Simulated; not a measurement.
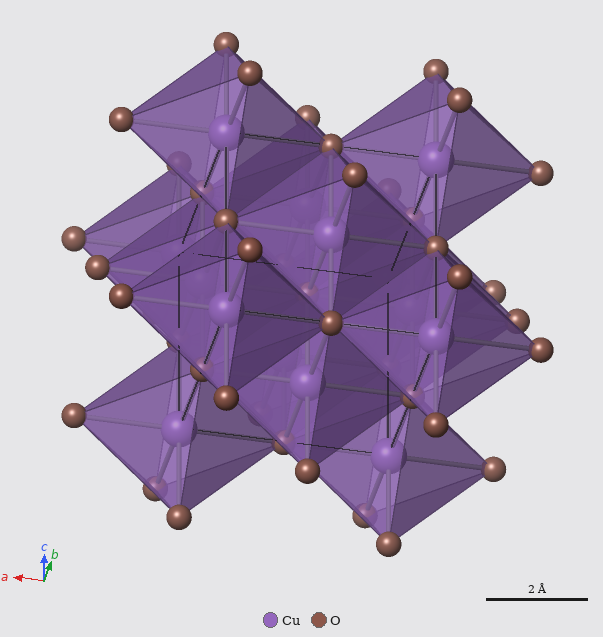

Shown here is a polyhedral view of the crystal, taken from a general direction. The edges of the conventional unit cell are marked. A few atoms beyond the faces are included.

CuO, space group Fm-3m (No. 225), a = 4.26 Å, b = 4.26 Å, c = 4.26 Å, α = 90.00°, β = 90.00°, γ = 90.00°.

Computational set-up: DFT, PAW plane waves, r2SCAN+U, a 500 eV plane-wave basis, k-points about 0.35 Å⁻¹ apart, Fermi-Dirac smearing of 0.014 eV, U_eff = 6.69 eV on Cu d, collinear spins. The state is antiferromagnetic, in a cell of 4 atoms.

Predict the gap.

A semiconductor at this level, with a gap of 1.48 eV on the k-mesh (the true edges may lie between mesh points, so the gap can be somewhat smaller).

What pressure does the calculation give for this cell?

The computed pressure is -4.6 GPa (stretched: it would shrink). The stress isn't hydrostatic: its largest component is 8.8 GPa in size.

Provenance: a generated cell, made by putting these elements into a known structure type (the compound may or may not exist in this form); not relaxed. A calculation with the program used it as input.

At this level of theory the cell isn't at rest (stretched, at -5 GPa and force components up to 1.1 eV/Å), so its distances can differ from those at equilibrium, the more so the softer the solid, and its magnetic state may change on relaxation.

Time and hardware: the run behind this (4 atoms in its input) took 4.4 min (wall time) on one thread (processor not recorded). The program was a development build.
